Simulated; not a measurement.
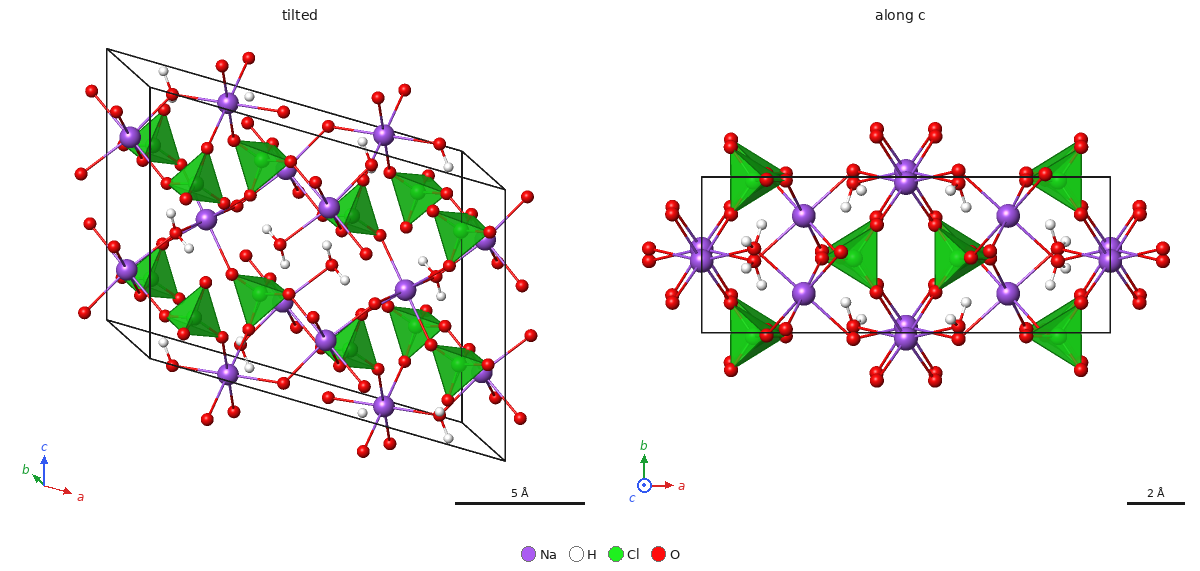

The crystal in a polyhedral representation, seen slightly off an axis and along the c axis. Lines trace the edges of the conventional unit cell. Some neighbours outside the box are added.

Unit-cell dimensions: a = 15.542 Å, b = 5.540 Å, c = 11.045 Å, α = 90.00°, β = 110.67°, γ = 90.00°.

Contacts drawn as bonds: Cl–O up to 1.95 Å, H–O up to 1.27 Å, Na–O up to 3.01 Å (cut-off distances).

The composition is NaH₂ClO₅.

Give the crystal system and centring.

Base-centred monoclinic.

To which atoms is each H bonded?

One O at about 1.0 Å.

What are the neighbours of Cl?

Each Cl has four O in a tetrahedral arrangement at about 1.5 Å.

What kind of network do the bonds form?

With all bonds counted the structure is a three-dimensional framework. Leaving out the bonds to Na, what remains is separate H2O and ClO4 groups.

How are the polyhedra built and linked?

The polyhedra are ClO4 tetrahedra; they share no atoms with one another.

It goes back to a structure as deposited in the Crystallography Open Database. Earlier steps of the study may have refined or changed the cell and positions. A calculation with the program used it as input.

Cost: the run behind this (36 atoms in its input) took 16 min on 4 threads of Arm Neoverse N1. Launch command: `dft run input.yaml --threads 4 --pin off --max-ram 8192MiB --backend cpu --events-out ev --progress --plain --runs-dir out`. The host was shared with other jobs. The program was a development build.
